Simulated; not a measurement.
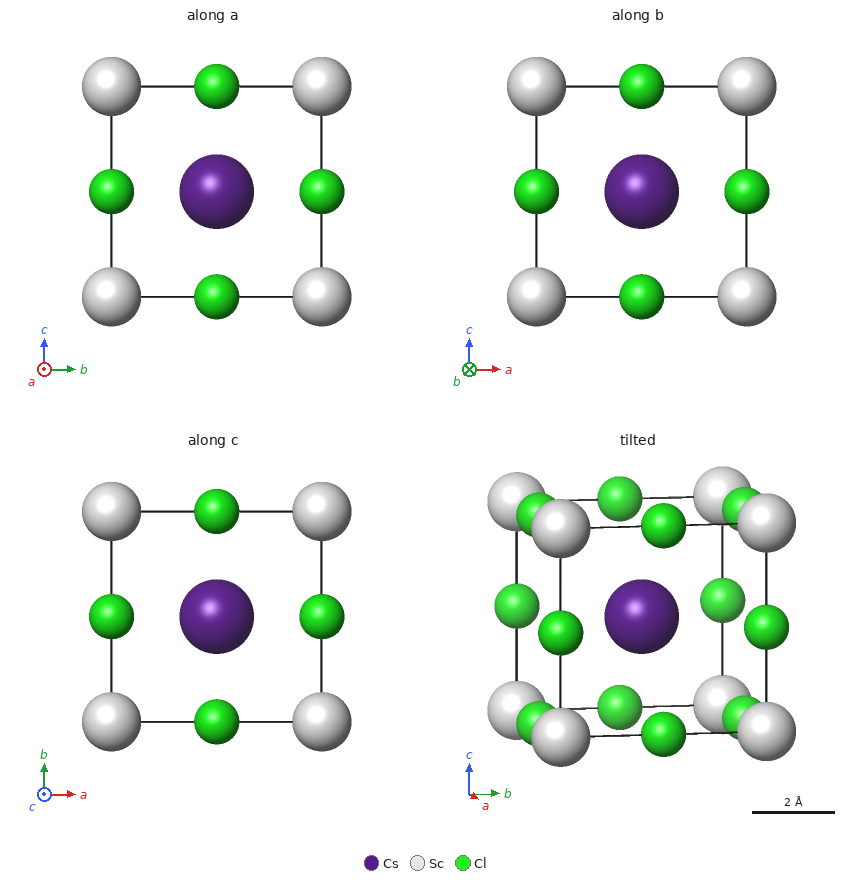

The image is a spheres-only drawing of a crystal, viewed along the a axis, along the b axis, along the c axis and slightly off an axis. One conventional unit cell is framed, with atoms on its boundary repeated.

Lattice parameters: a = 5.1868 Å, b = 5.1868 Å, c = 5.1868 Å, α = 90.000°, β = 90.000°, γ = 90.000°.

Q: Record the structure as a CIF in P1 with every atom of the cell.

A:
```cif
data_structure
_symmetry_space_group_name_H-M 'P 1'
_symmetry_Int_Tables_number 1
_cell_length_a 5.1868
_cell_length_b 5.1868
_cell_length_c 5.1868
_cell_angle_alpha 90.000
_cell_angle_beta 90.000
_cell_angle_gamma 90.000
_cell_volume 139.54
loop_
_atom_site_label
_atom_site_type_symbol
_atom_site_fract_x
_atom_site_fract_y
_atom_site_fract_z
_atom_site_occupancy
Cs1 Cs 0.5000 0.5000 0.5000 1
Sc1 Sc 0.0000 0.0000 0.0000 1
Cl1 Cl 0.0000 0.0000 0.5000 1
Cl2 Cl 0.0000 0.5000 0.0000 1
Cl3 Cl 0.5000 0.0000 0.0000 1
```

It goes back to a structure type filled with these elements by a generator (whether the compound takes this form wasn't checked). A relaxation with DFT PBE, scalar-relativistic, plane waves, PAW gave the geometry drawn.

Time and hardware: the PBE cell relaxation behind this (5 atoms in its input) needed 15 s of wall time on one thread of Arm Neoverse V2, with a peak memory of 0.44 GiB. Launch command: `dft run input.yaml --threads 1 --pin off --max-ram 2560MiB --backend cpu --events-out ev --progress --plain --runs-dir out`. The host was shared, so the time is rough. The program was a development build.
